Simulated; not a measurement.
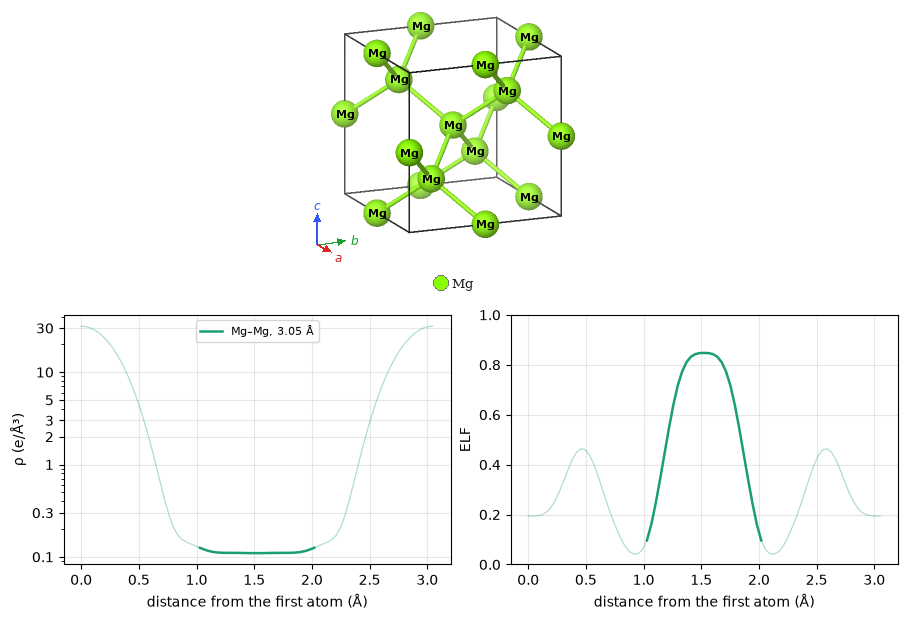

Mg. Valence electron density and electron localisation function along straight lines between neighbouring atoms. Thin, pale parts lie inside the atomic spheres. The structure is drawn too.

Space group Fd-3m; set up as Mg, diamond; a generated structure, not necessarily the stable one; changed on purpose from its base cell (volume × 1.08).

Level of theory: DFT, r2SCAN, plane waves (500 eV) with PAW, scalar-relativistic.

The density is the valence pseudo-density of a PAW calculation; it isn't the true density close to the nuclei.

Q: What can be read from the curves?

A: Mg–Mg (3.05 Å): ρ at the midpoint is about 0.11 e/Å³; the ELF peaks at about 0.85 between the atoms.

Time and hardware: the r2SCAN equation of state behind this (2 atoms in its input) took 11 s of wall time on one thread of Intel Xeon Platinum 8259CL (Skylake/Cascade Lake). The host was shared, so the time is rough. The program was a development build.
